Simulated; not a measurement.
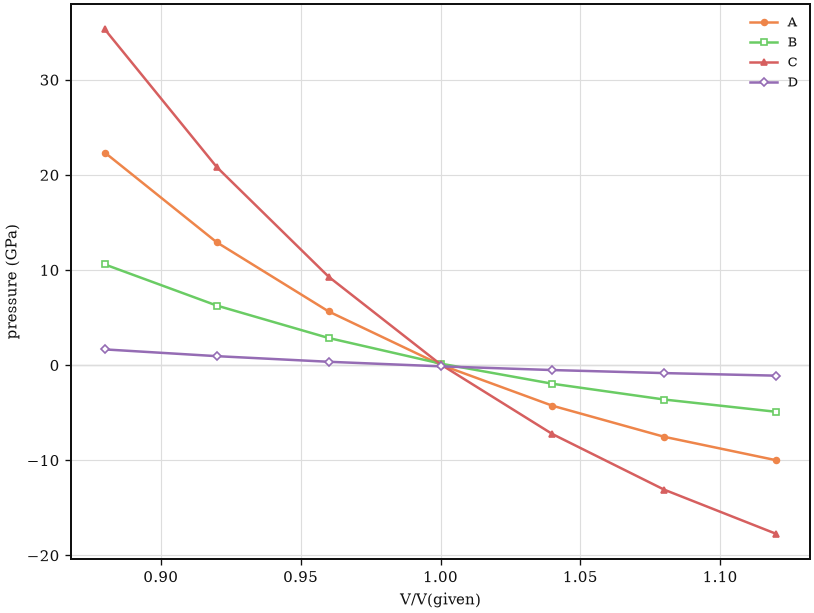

The picture above shows the pressure against V/V(given), with one curve for each element, for Au, Ca, Co and Zn (all in space group Pm-3m (No. 221)). The labels are replaced by letters.

How it was computed, with an electronic-structure code: plane-wave DFT, scalar-relativistic PAW made under PBE with cores redone for the functional, no dispersion; the given relaxed cell is scaled uniformly, energy at zero smearing counts from the unscaled cell, pressure at the given Fermi-Dirac smearing is positive in compression. Level: r2SCAN, no spin polarisation.

wave cutoff 500 eV; smearing width 0.1 eV.

> Which letter stands for which compound?

A: Au; B: Zn; C: Co; D: Ca.

Limits of the calculation: held non-magnetic: a magnetic state may lie lower (Co).

Timing: 28 timed runs behind this (r2SCAN equation of state) took 3.2 to 9 s of wall time each (median 5.5 s), on one thread of Intel Xeon Platinum 8259CL (Skylake/Cascade Lake). The hosts were shared, so the times are rough. The program was a development build.
